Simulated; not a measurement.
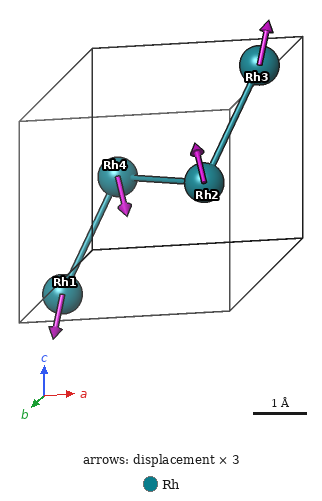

A relaxation of solid Rh (built on the alpha-gallium_64 type) (coarse preliminary run). The starting structure is drawn; purple arrows show the displacements (the part carried along by the change of the cell is left out), 3 times their true length.

A ball-and-stick model of the cell of the calculation, seen from a free direction.

Case: alpha-gallium type (Cmce, No. 64).

All numbers below come from an electronic-structure code, DFT PBEsol, scalar-relativistic, plane waves, PAW. (plane-wave cutoff 420 eV; k-point mesh 6 × 6 × 4; occupations gaussian; smearing width 0.1 eV; no spin polarisation; cell and atoms relaxed; force threshold 0.04 eV/Å; at most 70 steps)

> Describe the change and its energy.

The largest moves relative to the cell, 0.30 Å, are those of Rh1, Rh2, Rh3 and Rh4. Rh4 goes roughly along [0 −1 −3]. Cell: a = b 4.025 → 4.603 Å (+14.4 %), c 4.096 → 3.748 Å (−8.5 %), γ 118.9° → 131.5°. Volume +2.4 %. Near-neighbour distances that change, for instance: Rh1–Rh2 3.380 → 2.662 Å, Rh1–Rh3 2.210 → 2.404 Å, Rh1–Rh2 (another image) 2.481 → 2.662 Å, Rh1–Rh4 2.454 → 2.593 Å. New near contacts form: Rh1–Rh2 (3.38 → 2.66 Å), Rh3–Rh4 (3.38 → 2.66 Å). The space group (tolerance 0.01 Å) goes from Cmce (No. 64) to Fmmm (No. 69). After 9 accepted moves (11 points after the start) the energy has fallen by 1.913 eV per cell of the calculation. The largest force component goes from 0.64 to 0.0012 eV/Å. Pressure: 32.28 GPa at the start and −0.03 GPa at the end. The SCF was repeated twice at an unchanged geometry on a basis and grid sized afresh for the cell, which shifted the energy by 73.8 meV per cell of the calculation at most. The run took about 70 core-seconds on a shared host.

Limits of the set-up: the k-point mesh may be coarse for a cell with partly filled bands.
